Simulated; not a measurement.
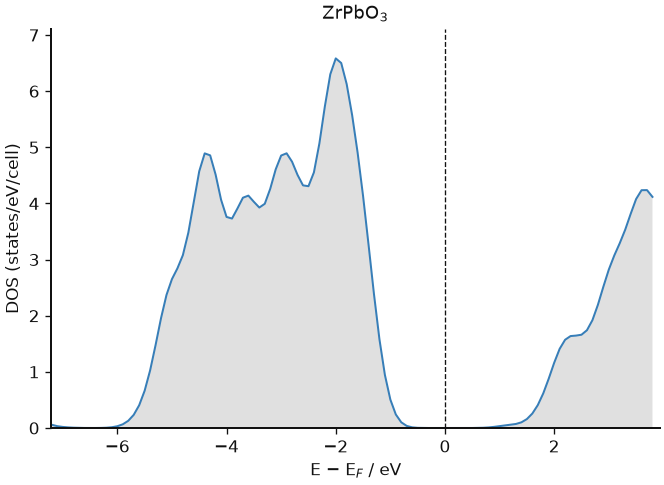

Write a caption that states what the plot shows.

Density of states of cubic perovskite-type ZrPbO₃, space group Pm-3m (No. 221), 5 atoms in the cell, relaxed with r2SCAN (cubic a = 4.160 Å). Computed with an electronic-structure code: PBE, built-in PAW set, no spin polarisation, no spin-orbit coupling, 6×6×6 k mesh, 420 eV cutoff, Fermi-Dirac smearing of 0.02 eV. Energies are counted from the Fermi level. The DOS curve is built from the levels of the k mesh with Gaussians 0.55 eV wide, which also blur the band edges; ripples of that width can come from the mesh.

There is a gap; over the k points computed it is 2.39 eV. Within the window shown, the tallest peak of the filled states lies 0.8 eV under the valence-band top, at about 6.6 states per eV and cell.

Spin-orbit coupling is left out, which matters for Pb. The cell is at 3 GPa in this functional. ZrPbO3 is cubic only at high temperature; at room temperature it is distorted.

The PBE band structure behind this (5 atoms in its input) needed 1.8 s on 2 threads of AMD EPYC 7R13 (Zen 3). Command: `dft run input.yaml --threads 2 --pin off --max-ram 20275MiB --backend cpu --events-out ev --progress --plain --runs-dir out`. The host was shared, and the program was a development build.
